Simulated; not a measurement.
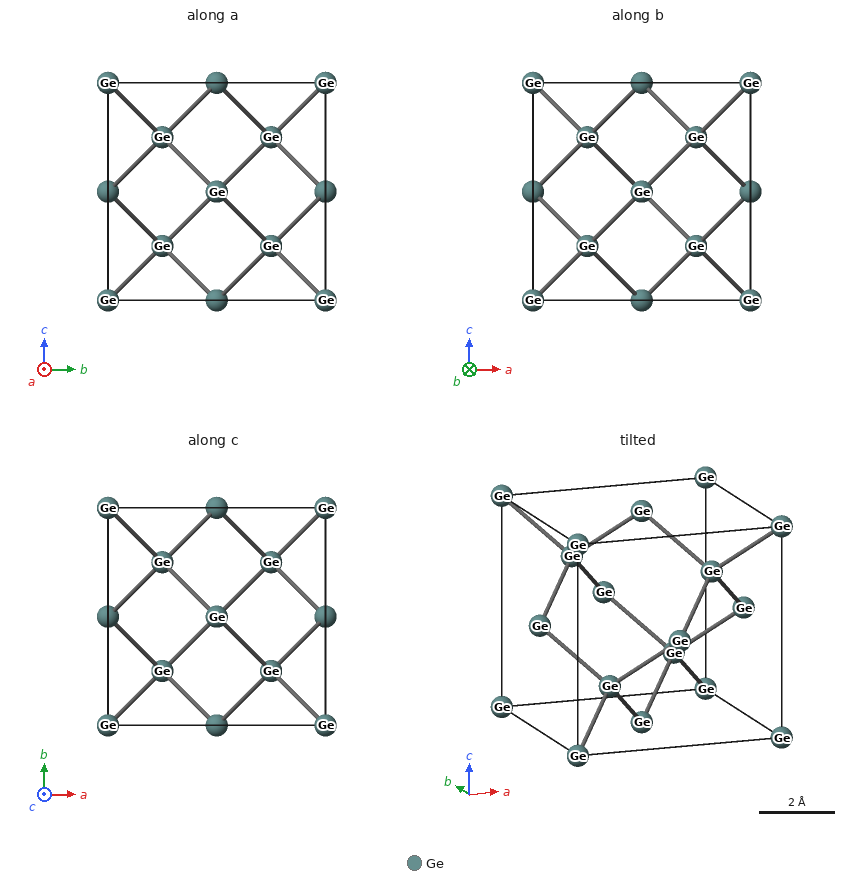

A ball-and-stick rendering, viewed along the a axis, along the b axis, along the c axis and slightly off an axis. Atoms at the boundary of the conventional unit cell (the box) are drawn once for each face, edge or corner they touch.

Lattice parameters: a = 5.852 Å, b = 5.852 Å, c = 5.852 Å, α = 90.00°, β = 90.00°, γ = 90.00°. Put a along x and b in the xy plane.

### Write down what is shown as a POSCAR file.

```
Ge
1.0
     5.852    0.000    0.000
     0.000    5.852    0.000
     0.000    0.000    5.852
Ge
8
Direct
  0.0000 0.0000 0.0000
  0.2500 0.7500 0.7500
  0.0000 0.5000 0.5000
  0.2500 0.2500 0.2500
  0.5000 0.0000 0.5000
  0.7500 0.7500 0.2500
  0.5000 0.5000 0.0000
  0.7500 0.2500 0.7500
```

Origin of the cell: a structure type filled with this element by a generator (whether the element takes this form wasn't checked). The cell was then strained or its atoms displaced on purpose. It went into a calculation with the program.

At this level of theory the cell isn't at rest (stretched, at -5 GPa), so its distances can differ from those at equilibrium, the more so the softer the solid.

The r2SCAN single point behind this (2 atoms in its input) took 2.8 s (wall time) on 4 threads (processor not recorded). The program was a development build.
